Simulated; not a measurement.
Single-point calculation of Hf₂Au

Hf₂Au (3 atoms in the cell), computed with DFT, revPBE, plane waves, PAW, no spin polarisation.

The structure was built on a prototype by a generator; it need not be a known phase. Figures and captions count atoms from 1; the log counts them from 0 in places.

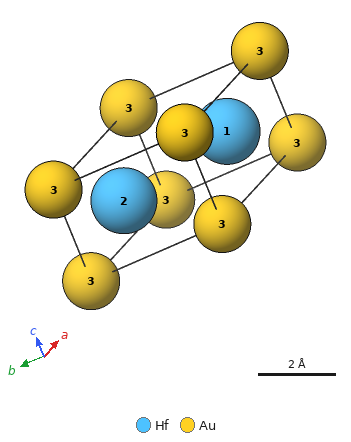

Figure 1. The structure (spheres-only view of the cell of the calculation, seen at an oblique angle; atoms are numbered from 1 in the order of the input).

Summary

- outcome: converged
- space group (tolerance 0.01 Å): Fm-3m (225)
- electrons treated: 71
- free energy: −44619.7078 eV
- Fermi energy: 17.609 eV
- gap on the k-point mesh: none (metallic)
- pressure: 1.84 GPa
- largest force (length of the vector): under 0.001 eV/Å
- hardware: 1 thread of Arm Neoverse V2, 24 GiB of memory available, shared host
- wall time: 38 s
- peak memory: 0.7 GiB

Notes

Settings chosen away from the usual ones: hamiltonian.xc set to revpbe (from pbe); scf.initial_density.chi_scale set to 0.0; basis.ecutwfc removed. Spin–orbit coupling is left out, which matters for Au and Hf.

Input file
```yaml
crystal:
  lattice:
    - [-2.3174823138, 2.3174823138, 3.2783033428]
    - [2.3174823138, -2.3174823138, 3.2783033428]
    - [2.3174823138, 2.3174823138, -3.2783033428]
  atoms:
    - { symbol: Hf, position: [0.75, 0.25, 0.5] }
    - { symbol: Hf, position: [0.25, 0.75, 0.5] }
    - { symbol: Au, position: [0.0, 0.0, 0.0] }
kpoints:
  mp_grid: { grid: [14, 14, 14] }
hamiltonian:
  xc: revpbe
scf:
  occupations: { method: gaussian, width: 0.1 }
  initial_density: { chi_scale: 0.0 }
output:
  forces: true
  eigenvalues: true
  stress: true
```

Run as:
```bash
dft run input.yaml --threads 1 --pin off --max-ram 2560MiB --backend cpu --events-out ev --progress --plain --runs-dir out
```

Log
```
Engine: dft, aarch64-unknown-linux-gnu
Pseudopotentials: kind: paw
Pseudopotential: Hf, paw, valence charge 26, recommended cutoff 420 eV (normal), Hf.paw
Pseudopotential: Au, paw, valence charge 19, recommended cutoff 420 eV (normal), Au.paw
Functional definition: revPBE
  parameter kappa = 1.245
  parameter beta = 0.06672455060314922
  exchange = pbe_x(kappa = kappa, mu = beta*pi^2/3)
  correlation = pbe_c(beta = beta)
Crystal: 3 atoms, lattice volume = 70.427 Å³
Basis set: ecut = 420 eV, 1379 PW (Γ), exchange–correlation on 64×64×64 points (8 copies of the dense FFT grid, shifted against one another)
Bands: 43, of which v1, the nominal top of the filled ones, is band 36 counted from 1 (35 counted from 0)
Symmetry: 16 space group operations
Space group: I4/mmm (ITA 139), of the structure as read, at distance tolerance 4.1e-5 Å
k-points: 244 of 2744
Non-local potential: Hf, projectors of the file, l = 0: 3, l = 1: 2, l = 2: 2, l = 3: 3
Non-local potential: Au, projectors of the file, l = 0: 3, l = 1: 2, l = 2: 2, l = 3: 1
PAW form: soft (Blöchl's): semilocal exchange-correlation on the pseudo side does not see the compensation charge
PAW frozen core: Hf, regenerated for the run's functional, and the local potential with it (the file was generated under x = pbe(κ = 0.804, μ = 0.2195149727645171), c = pbe(β = 0.06672455060314922))
PAW frozen core: Au, regenerated for the run's functional, and the local potential with it (the file was generated under x = pbe(κ = 0.804, μ = 0.2195149727645171), c = pbe(β = 0.06672455060314922))
PAW one-centre angular grid: Hf, 590 points (default); XC on 64 Gauss nodes
PAW one-centre angular grid: Au, 590 points (default); XC on 64 Gauss nodes
Initial density: superposition of atomic densities (chi_scale 0, normalization cell)
Initial wavefunctions: pseudopotential atomic-orbital guess
Functional: x = revpbe(κ = 1.245, μ = 0.2195149727645171), c = pbe(β = 0.06672455060314922)
SCF iter   1: F=—  HF=-44621.040082 eV  |F-HF|=—  |Δ(HF+E_count)|=         —  Δρ=8.96e-2  dr2=6.93e0  ethr=3.10e-3  ⟨swp⟩=4.6  Hψ=31415  notcnv=0
preconditioner: auto → LDOS  [metal: Δε(μ)=0.017 eV  Ē_g=15.451 eV  σ=0.100 eV  W_gap=0.10  n_scr=26 (ndim 8)  ℏωp=34.0 eV  f_vac=0.024  D(μ)=3.88/eV (n_scr^D=26)  β→1.0]
SCF iter   2: F=—  HF=-44619.715767 eV  |F-HF|=—  |Δ(HF+E_count)|=    1.32e0  Δρ=3.71e-2  dr2=4.91e-1  ethr=3.10e-3  ⟨swp⟩=2.0  Hψ=22469  notcnv=0  defer=473
SCF iter   3: F=—  HF=-44619.766694 eV  |F-HF|=—  |Δ(HF+E_count)|=   5.09e-2  Δρ=1.37e-2  dr2=1.45e-1  ethr=6.92e-4  ⟨swp⟩=2.0  Hψ=22419  notcnv=0  defer=478
SCF iter   4: F=—  HF=-44619.723180 eV  |F-HF|=—  |Δ(HF+E_count)|=   4.35e-2  Δρ=7.69e-3  dr2=5.20e-2  ethr=2.04e-4  ⟨swp⟩=2.0  Hψ=19831  notcnv=0  defer=478
SCF iter   5: F=—  HF=-44619.708093 eV  |F-HF|=—  |Δ(HF+E_count)|=   1.51e-2  Δρ=2.28e-3  dr2=5.93e-3  ethr=7.32e-5  ⟨swp⟩=2.0  Hψ=14854  notcnv=0  defer=478
SCF iter   6: F=—  HF=-44619.707731 eV  |F-HF|=—  |Δ(HF+E_count)|=   3.63e-4  Δρ=4.84e-4  dr2=1.33e-4  ethr=8.35e-6  ⟨swp⟩=2.0  Hψ=18416  notcnv=0  defer=478
SCF iter   7: F=—  HF=-44619.707791 eV  |F-HF|=—  |Δ(HF+E_count)|=   6.09e-5  Δρ=1.76e-4  dr2=2.44e-5  ethr=1.87e-7  ⟨swp⟩=2.0  Hψ=12700  notcnv=0  defer=478
SCF iter   8: F=—  HF=-44619.707761 eV  |F-HF|=—  |Δ(HF+E_count)|=   3.02e-5  Δρ=4.63e-5  dr2=1.24e-6  ethr=3.44e-8  ⟨swp⟩=2.0  Hψ=16205  notcnv=0  defer=478
SCF iter   9: F=—  HF=-44619.707762 eV  |F-HF|=—  |Δ(HF+E_count)|=   5.00e-7  Δρ=1.69e-5  dr2=1.05e-7  ethr=1.74e-9  ⟨swp⟩=2.0  Hψ=18793  notcnv=0  defer=478
SCF iter  10: F=-44619.707762 eV  HF=-44619.707762 eV  |F-HF|=8.15e-10  |Δ(HF+E_count)|=  5.46e-10  Δρ=4.19e-6  dr2=5.46e-9  ethr=1.41e-10  ⟨swp⟩=9.7  Hψ=42413  notcnv=0
SCF 1 converged in 10 iterations: F = -44619.707762 eV  dr2 = 5.46e-9
  greatest PAW one-centre occupation: 1.000 electrons in one spin orbital (limit 2), on the Au atom at site 2 (counted from 0), in its partial waves of l = 0
```

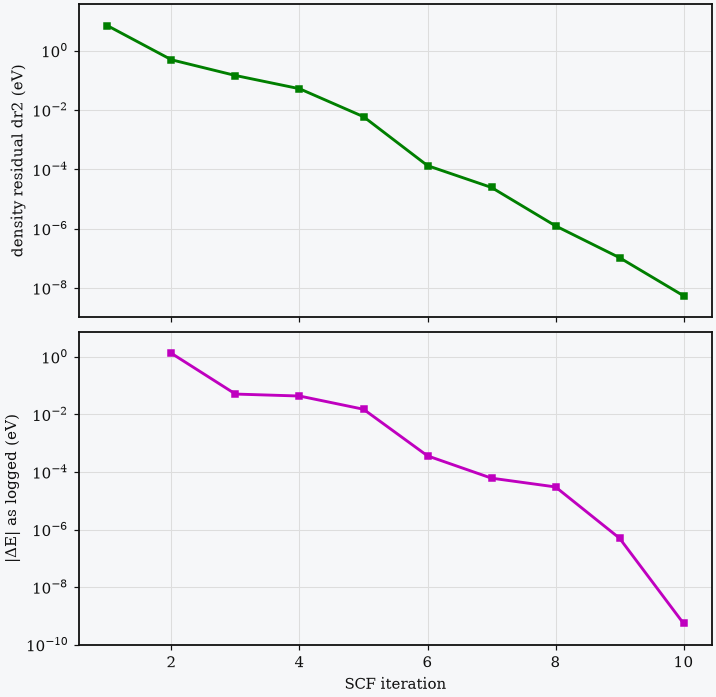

Figure 2. Convergence of the self-consistent field: density residual dr2 and size of the energy change against the SCF iteration. The residual falls at every step.

```
SCF converged after 10 iterations
Free energy (F): -44619.707762 eV
Harris-Foulkes:  -44619.707762 eV  (|F-HF|=8.15e-10)
Internal energy: -44619.683814 eV  (E = F + TS)
E sigma→0 (E₀):  -44619.695788 eV
Entropy (-TS):   -0.023948 eV (-7.983 meV/atom)
Fermi energy:    17.608922 eV
--- Per-component energies (eV) ---
  E_band       = -364.651942
  E_kinetic    = 1446.438901
  E_local      = -13415.196759  (includes V_loc(G=0)·N_el)
  E_nonlocal   = -2424.137488
  E_hartree    = 6170.806271
  E_xc         = -828.572511
  E_vxc        = -806.896905  (∫ρ·V_xc dr)
  E_paw        = -23584.276481  (= ΣΔE_a)
  E_vpaw       = 2493.530174  (= ΣTr[D̂ρ^β])
  E_aug_tail   = 0.001458  (compensation charges beyond the density's cutoff)
  E_ewald      = -11984.448692
  E_core_change = -0.298512  (= ΣΔE_core)
  E_smearing   = -0.023948  (= −TS)
  E_closure    = 0.000000  (closes the sum)
  Σ components = -44619.707762   (vs F -44619.707762, Δ=0.00e0)
--- Forces (eV/Å), atoms counted from 1 ---
  atom   1  Hf     0.00000000    -0.00000000     0.00000000
  atom   2  Hf     0.00000000    -0.00000000     0.00000000
  atom   3  Au     0.00000000     0.00000000     0.00000000
  max |Σ_I F_I| component: 5.20e-17 eV/Å
--- Stress (GPa, compression-positive) ---
        1.846998      -0.000000      -0.000000
       -0.000000       1.846998      -0.000000
       -0.000000       0.000000       1.838452
  P = ⅓ Tr σ = 1.8441 GPa (18.441 kbar)
--- Band table (eV; the first three rows and the last of 244) ---
  k-point 0: bands = ["-89.3414", "-44.9196", "-44.8819", "-40.7256", "-40.7253", "-40.7253", "-13.6539", "-13.6539", "-13.6537", "-13.4106", "-13.4099", "-13.4099", "5.1260", "5.1411", "5.1411", "5.1411", "5.1433", "5.1434", "5.1434", "5.1524", "5.1585", "5.1587", "5.1587", "5.1624", "5.1624", "5.1624", "9.5893", "11.8584", "11.8593", "12.0380", "12.0380", "12.0383", "15.8451", "15.8467", "15.8467", "17.6719", "17.6732", "21.7691", "21.8930", "21.8930", "21.8944", "23.2983", "23.3011"]
  k-point 1: bands = ["-89.3414", "-44.9190", "-44.8825", "-40.7256", "-40.7253", "-40.7252", "-13.6551", "-13.6549", "-13.6397", "-13.4260", "-13.4095", "-13.4088", "5.1268", "5.1403", "5.1415", "5.1416", "5.1430", "5.1431", "5.1448", "5.1518", "5.1568", "5.1588", "5.1589", "5.1616", "5.1616", "5.1625", "9.6819", "11.8661", "11.8837", "12.0129", "12.0319", "12.0322", "15.7146", "15.9332", "15.9347", "17.6386", "17.7416", "21.6680", "21.6698", "21.7451", "22.0117", "22.6502", "23.2906"]
  k-point 2: bands = ["-89.3414", "-44.9174", "-44.8842", "-40.7256", "-40.7254", "-40.7249", "-13.6584", "-13.6583", "-13.5997", "-13.4707", "-13.4066", "-13.4059", "5.1291", "5.1382", "5.1415", "5.1416", "5.1430", "5.1431", "5.1490", "5.1502", "5.1518", "5.1592", "5.1593", "5.1601", "5.1603", "5.1631", "9.9529", "11.8808", "11.9386", "11.9555", "12.0165", "12.0168", "15.3974", "16.1896", "16.1911", "17.5406", "17.9011", "20.9690", "21.1455", "21.1478", "22.1215", "22.6647", "23.2672"]
  k-point 243: bands = ["-89.3414", "-44.9083", "-44.8943", "-40.7255", "-40.7255", "-40.7235", "-13.7253", "-13.6778", "-13.6778", "-13.3888", "-13.3888", "-13.3603", "5.1247", "5.1261", "5.1296", "5.1296", "5.1403", "5.1420", "5.1453", "5.1453", "5.1528", "5.1528", "5.1662", "5.1715", "5.1715", "5.1759", "11.3791", "11.7774", "11.9645", "11.9645", "12.4391", "12.6490", "13.4907", "16.8953", "17.4387", "18.0077", "18.2984", "18.2984", "19.5531", "19.5531", "20.8974", "20.8974", "21.6643"]
```

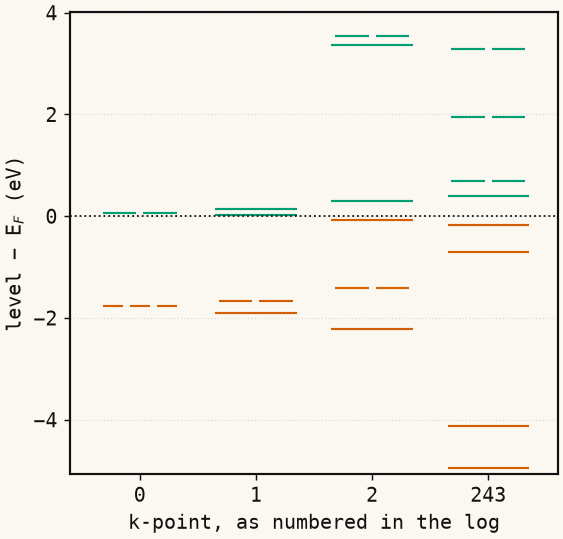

Figure 3. Kohn–Sham levels near the Fermi level (dotted) at the few k-points that the log prints; levels within 0.02 eV of each other stand side by side. The system is metallic on the full mesh.
